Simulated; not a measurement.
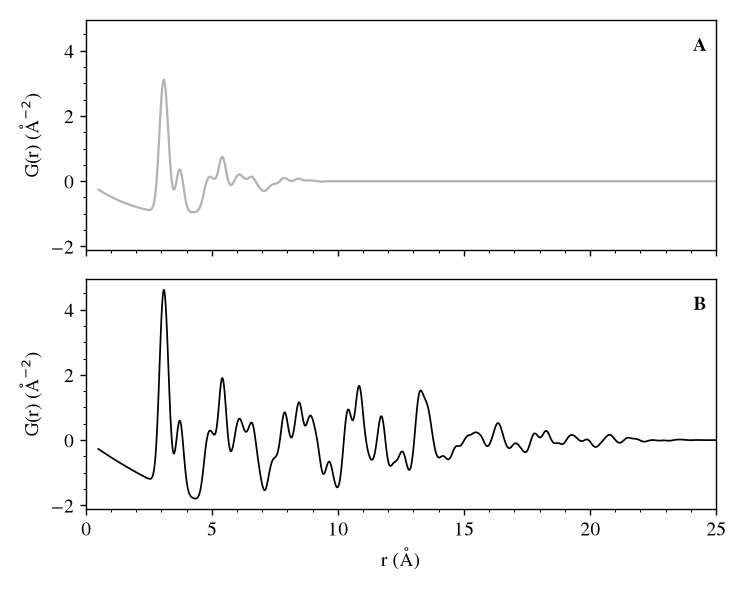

Simulated X-ray pair distribution function, G(r) = R(r)/r − 4πρ₀r, summed over the atomic distances of the structure with each pair weighted by the product of the atomic numbers (X-ray weights at Q = 0); every distance is a Gaussian of σ = 0.15 Å, for spherical particles of Sc with the bulk structure: the bulk G(r) is multiplied by the envelope of a sphere of diameter D, 1 − 3r/2D + r³/2D³, with no surface relaxation. The number density is 0.0445 atoms per Å³. Structure used: the end point of a relaxation with the program, DFT, LDA (PW92), plane waves (420 eV) with PAW, scalar-relativistic; the starting structure was generated, so it need not be a known form of this composition.

The diameters are 10 and 25 Å. Which curve belongs to which?

curve A: 10 Å; curve B: 25 Å. The smaller the particle, the sooner the oscillations die out.

The run behind this (2 atoms in its input) took 1.8 min of wall time on 2 threads (processor not recorded). The program was a development build.
